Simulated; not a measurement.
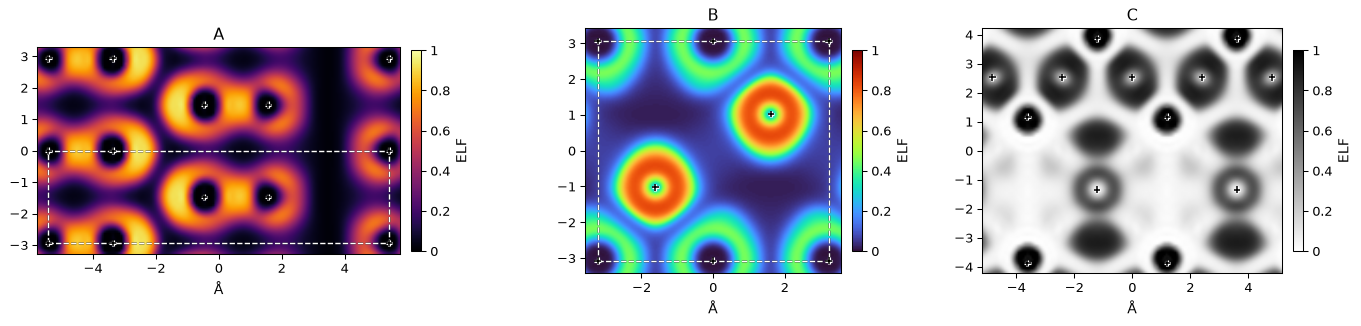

The ELF of 3 systems, each on a plane through atoms (crosses mark nuclei in the plane).

These are results of an electronic-structure code, DFT, r2SCAN+rVV10, plane waves, PAW, not measurements.

System 1: BP, the (100) plane of the conventional cell. Space group Cmcm; a cell that goes back to a database of computed crystals (as listed there, or changed since), not necessarily the ambient phase; started from the TlCl-63 prototype, which need not be the ambient phase.

System 2: PbO, the (110) plane of the conventional cell. Space group P6₃/mmc; started from the NiAs prototype, which need not be the ambient phase.

```cif
data_structure
_symmetry_space_group_name_H-M 'P 1'
_symmetry_Int_Tables_number 1
_cell_length_a 3.5435
_cell_length_b 3.5435
_cell_length_c 6.4561
_cell_angle_alpha 90.000
_cell_angle_beta 90.000
_cell_angle_gamma 120.000
_cell_volume 70.21
loop_
_atom_site_label
_atom_site_type_symbol
_atom_site_fract_x
_atom_site_fract_y
_atom_site_fract_z
_atom_site_occupancy
Pb1 Pb 0.00000 0.00000 0.00000 1
Pb2 Pb 0.00000 0.00000 0.50000 1
O1 O 0.33333 0.66667 0.25000 1
O2 O 0.66667 0.33333 0.75000 1
```

System 3: Li2CO3, the (011) plane of the conventional cell. Space group R-3m; a cell that goes back to a database of computed crystals (as listed there, or changed since), not necessarily the ambient phase; started from the Li2GaCu3-166 prototype, which need not be the ambient phase.

```cif
data_structure
_symmetry_space_group_name_H-M 'P 1'
_symmetry_Int_Tables_number 1
_cell_length_a 4.8209
_cell_length_b 4.8209
_cell_length_c 6.5146
_cell_angle_alpha 90.000
_cell_angle_beta 90.000
_cell_angle_gamma 120.000
_cell_volume 131.12
loop_
_atom_site_label
_atom_site_type_symbol
_atom_site_fract_x
_atom_site_fract_y
_atom_site_fract_z
_atom_site_occupancy
Li1 Li 0.33333 0.66667 0.32294 1
Li2 Li 0.00000 0.00000 0.65627 1
Li3 Li 0.66667 0.33333 0.98960 1
Li4 Li 0.33333 0.66667 0.01040 1
Li5 Li 0.00000 0.00000 0.34373 1
Li6 Li 0.66667 0.33333 0.67706 1
C1 C 0.00000 0.00000 0.00000 1
C2 C 0.66667 0.33333 0.33333 1
C3 C 0.33333 0.66667 0.66667 1
O1 O 0.83333 0.16667 0.16667 1
O2 O 0.50000 0.50000 0.50000 1
O3 O 0.16667 0.83333 0.83333 1
O4 O 0.33333 0.16667 0.16667 1
O5 O 0.00000 0.50000 0.50000 1
O6 O 0.66667 0.83333 0.83333 1
O7 O 0.83333 0.66667 0.16667 1
O8 O 0.50000 0.00000 0.50000 1
O9 O 0.16667 0.33333 0.83333 1
```

> Which map belongs to which system?

Panel A is system 1, BP: the plane holds B and P. B–P (2.04 Å): the ELF peaks at about 0.90 between the atoms. Panel B is system 2, PbO: the plane holds Pb and O. Pb–O (2.61 Å): the ELF is about 0.15 at the midpoint: no shared electron pair shows on this line. Panel C is system 3, Li2CO3: the plane holds Li, C and O. Li–O (1.81 Å): the ELF peaks at about 0.90 in the valence shell of O, 0.6 Å from its nucleus, and falls to about 0.05 next to Li; a closed-shell, largely ionic contact.

Wall-clock times: r2SCAN+rVV10 single point (2 runs, 4 to 6 atoms), 6.4 to 7.3 s each; r2SCAN+rVV10 relaxation (4 atoms), 24 s. They ran on 2 threads of AMD EPYC 9R45 (Zen 5) or Intel Xeon Platinum 8488C (Sapphire Rapids). Launch command: `dft run input.yaml --threads 2 --pin off --max-ram 2211MiB --backend cpu --events-out ev --progress --plain --runs-dir out`. This isn't a like-for-like benchmark. The hosts were shared with other jobs. The program was a development build.
